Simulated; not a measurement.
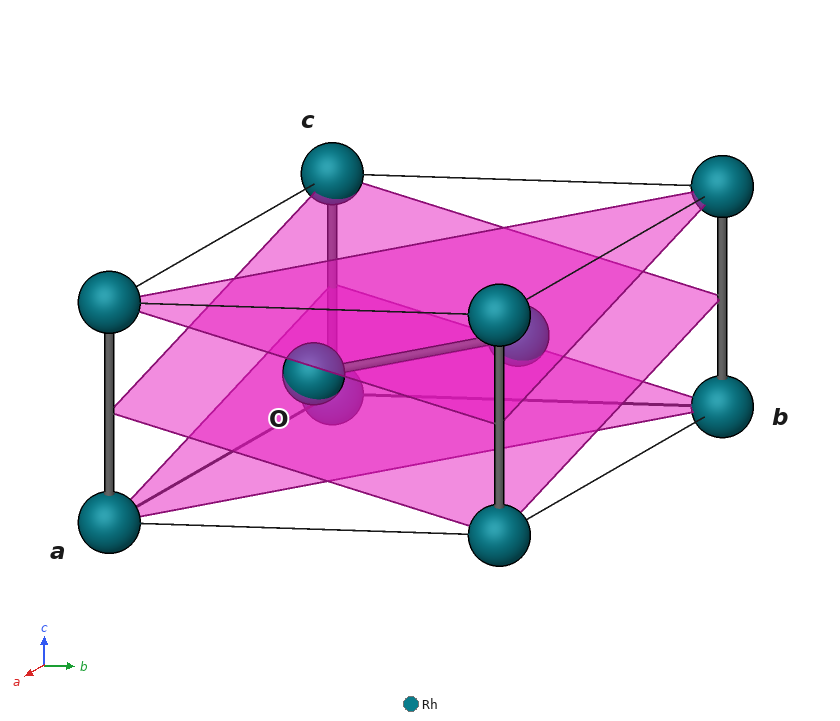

For Rh, the geometry relaxed with DFT, r2SCAN, plane waves (500 eV) with PAW, scalar-relativistic; the starting structure was generated, so it need not be a known form of this composition: every member of one family of equally spaced planes, hx + ky + lz = a whole number, that cuts the unit cell is shaded (one member passes through the origin O, touching the cell only at an edge or corner). Geometry calculated from the standardised cell; symmetry tolerance 0.002 Å.

a = 4.303 Å, b = 4.303 Å, c = 2.640 Å, α = 90.00°, β = 90.00°, γ = 120.00°.

Question: Index the planes.

Answer: (1 1 2), in four indices (1 1 −2 2); the opposite sign names the same planes. The member next to the origin meets the axes a at 1, b at 1, c at 1/2.

Question: What is the spacing?

Answer: d = 1.125 Å.

Question: Which atoms of the cell lie in these planes (within 0.03 Å)?

Answer: all 3 Rh.

Question: The space group is No. 191, P6/mmm. How many reflections hkl are equivalent to this one (itself included), and does it occur?

Answer: 12 reflections are equivalent in the Laue class 6/mmm. The space group allows the reflection.

Timing: the r2SCAN relaxation behind this (3 atoms in its input) took 79 s of wall time on one thread of Intel Xeon Platinum 8259CL (Skylake/Cascade Lake). Launch command: `dft run input.yaml --threads 1 --pin off --max-ram 3584MiB --backend cpu --events-out ev --progress --plain --runs-dir out`. The host was shared, so the time is rough. The program was a development build.
